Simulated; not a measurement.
Au$_{2}$S

Input file:

```
crystal:
  lattice:
    - [0.0, 5.4113547569, 5.4113547569]
    - [5.4113547569, 0.0, 5.4113547569]
    - [5.4113547569, 5.4113547569, 0.0]
  atoms:
    - { symbol: S, position: [0.5, 0.5, 0.5] }
    - { symbol: S, position: [0.75, 0.75, 0.75] }
    - { symbol: Au, position: [0.625, 0.625, 0.625] }
    - { symbol: Au, position: [0.625, 0.625, 0.125] }
    - { symbol: Au, position: [0.625, 0.125, 0.625] }
    - { symbol: Au, position: [0.125, 0.625, 0.625] }
basis:
  ecutwfc: 420
kpoints:
  mp_grid: { grid: [4, 4, 4] }
hamiltonian:
  xc: pbe
scf:
  occupations: { method: gaussian, width: 0.02 }
output:
  forces: true
  stress: true
  eigenvalues: true
  write_density: true
  write_potential: true
  elf: true
  volumetric_format: npy
```

Run with:

```sh
dft run input.yaml --threads 1 --pin off --max-ram 2560MiB --backend cpu --events-out ev --progress --plain --runs-dir out
```

Below, planes, directions and counts refer to the conventional cell (a = 10.82 Å, b = 10.82 Å, c = 10.82 Å, α = 90.00°, β = 90.00°, γ = 90.00°).

Space group Fd-3m; a generated structure, not necessarily the stable one; changed on purpose from its base cell (volume × 1.06).

Method: DFT PBE, scalar-relativistic, plane waves, PAW.

Core electrons are frozen (PAW), and the valence fields are smoothed inside the atomic spheres.

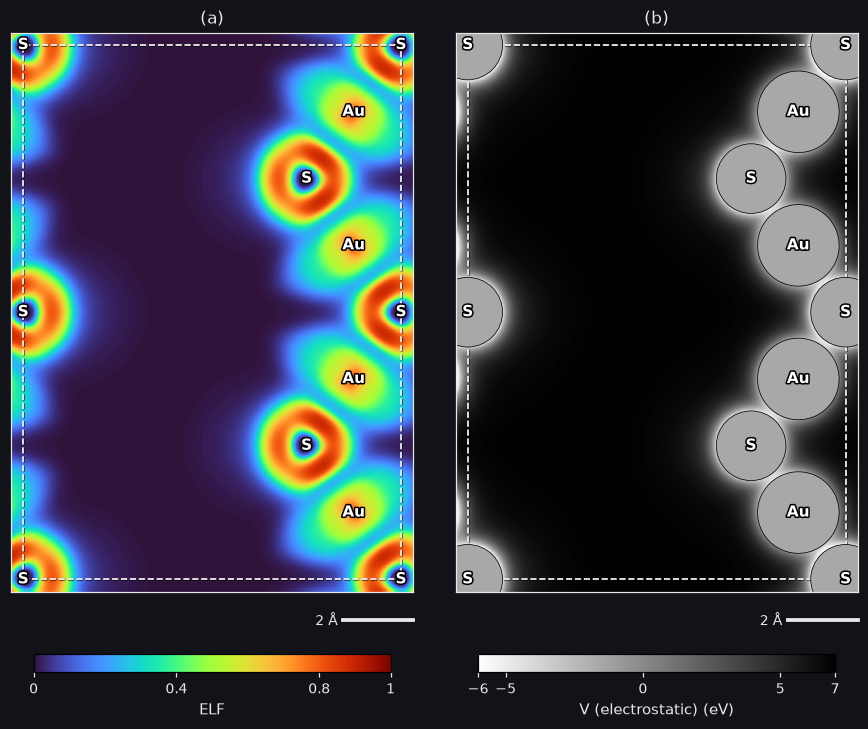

Figure 1. (a) electron localisation function; (b) electrostatic potential (local pseudopotential plus Hartree) felt by an electron on the (011) plane of the conventional cell. Grey discs cover the atomic cores in the potential map.

Question: Describe what can be read from this map.

Answer: The section cuts through S and Au sites.
Au–S (2.34 Å): the ELF peaks at about 0.90 in the valence shell of S, 0.8 Å from its nucleus, and is about 0.40 at the midpoint.
The features right at Au lie inside the PAW spheres, where the map follows smoothed inner orbitals and isn't to be read closely.
Outside the cores the potential energy rises away from the atoms and is highest about 3.8 Å from the nearest atoms; its zero is arbitrary.

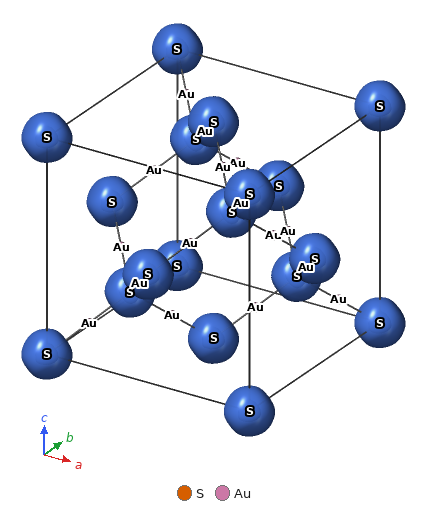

Figure 2. Isosurface of the electron localisation function at 0.6 (blue), seen at an oblique angle. Only the valence region is drawn (cores and ρ < 0.01 e/Å³ removed). Sticks mark near contacts.

Question: What do the ELF domains correspond to?

Answer: The surface consists of eight regions wrapped around S (the valence shell of each), counted in one cell of 24 atoms. Any copies at cell faces, edges or corners count once.

Question: Metal or insulator at this level of theory?

Answer: It is gapped, with a Kohn–Sham gap of 2.6 eV on the k-point mesh, an upper bound to the gap of this method.

Timing: the PBE single point behind this (6 atoms in its input) took 15 s of wall time on one thread of Intel Xeon at 2.7 GHz, with a peak memory of 0.55 GiB. The host was shared, and the program was a development build.
